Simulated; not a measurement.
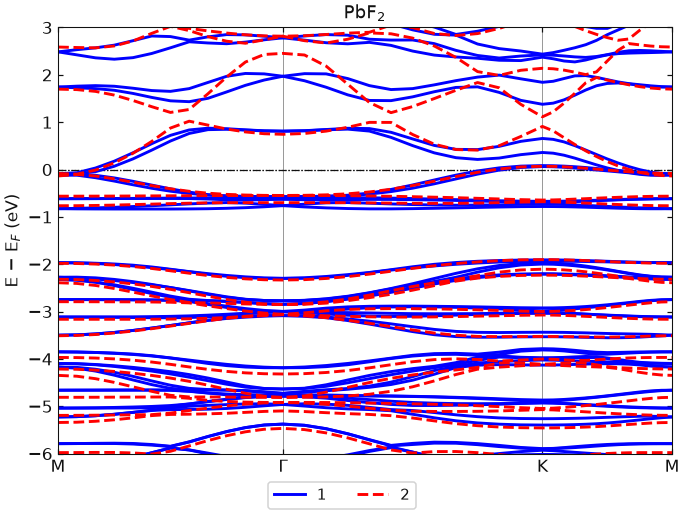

Band structures of a (111) slab cut from PbF₂ (Fm-3m), ended by Pb above and F below, 9 atoms in the cell, by two methods on the same cell. Each is counted from its own Fermi level.

### Which curve is which? The methods: PBE, PBE+SOC.

1 is PBE+SOC; 2 is PBE. PBE+SOC gives a metal and PBE gives a metal. Spin-orbit coupling splits levels that are degenerate without it.

Settings. PBE+SOC: DFT PBE, spin-orbit coupling, plane waves, PAW, 9×9×1 k mesh, 420 eV cutoff, Gaussian smearing of 0.05 eV. PBE: DFT PBE, scalar-relativistic, plane waves, PAW, no spin polarisation, 9×9×1 k mesh, 420 eV cutoff, Gaussian smearing of 0.05 eV.

Timing: of two timed runs behind this (inputs of 9 atoms), the shorter took 98 s of wall time and the longer 13 min, on 2 threads of Arm Neoverse V2. The hosts were shared with other jobs. The program was a development build.
